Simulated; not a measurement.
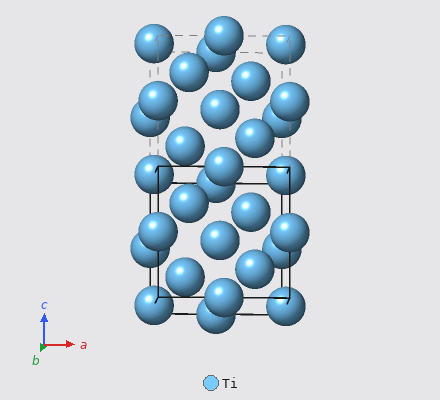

Ti (Fd-3m, No. 227): the end point of a relaxation with DFT r2SCAN, scalar-relativistic, plane waves, PAW; the starting structure was generated, so it need not be a known form of this composition.

```
CELL_PARAMETERS angstrom
5.55073 0.00000 0.00000
0.00000 5.55073 0.00000
0.00000 0.00000 5.55073
ATOMIC_POSITIONS crystal
Ti 0.00000 0.00000 0.50000
Ti 0.25000 0.75000 0.25000
Ti 0.00000 0.50000 0.00000
Ti 0.25000 0.25000 0.75000
Ti 0.50000 0.00000 0.00000
Ti 0.75000 0.75000 0.75000
Ti 0.50000 0.50000 0.50000
Ti 0.75000 0.25000 0.25000
```

What will a Z-contrast image along [211] show? Simulated incoherent Z contrast: every atom adds Z^1.7 spread by a probe of 0.50 Å full width; channelling and multiple scattering are left out. The probe carries 25 % of its weight in a tail 2.5 times as wide. Shot noise was added.

Answer. The columns repeat on a rectangular net of 1.96 × 3.20 Å (plane group p2mm). All columns are alike (Ti). The shortest distance between visible columns is 0.80 Å in projection. Along the beam the structure repeats every 6.80 Å (by the cell; the image doesn't show it).

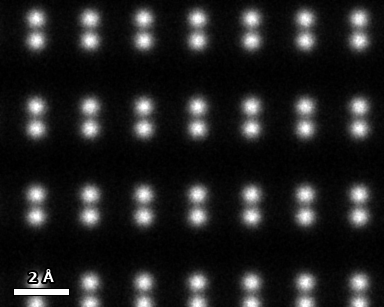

The simulated image.

Run time: the r2SCAN cell relaxation behind this (2 atoms in its input) needed 63 s (wall time) on one thread (processor not recorded). The program was a development build.
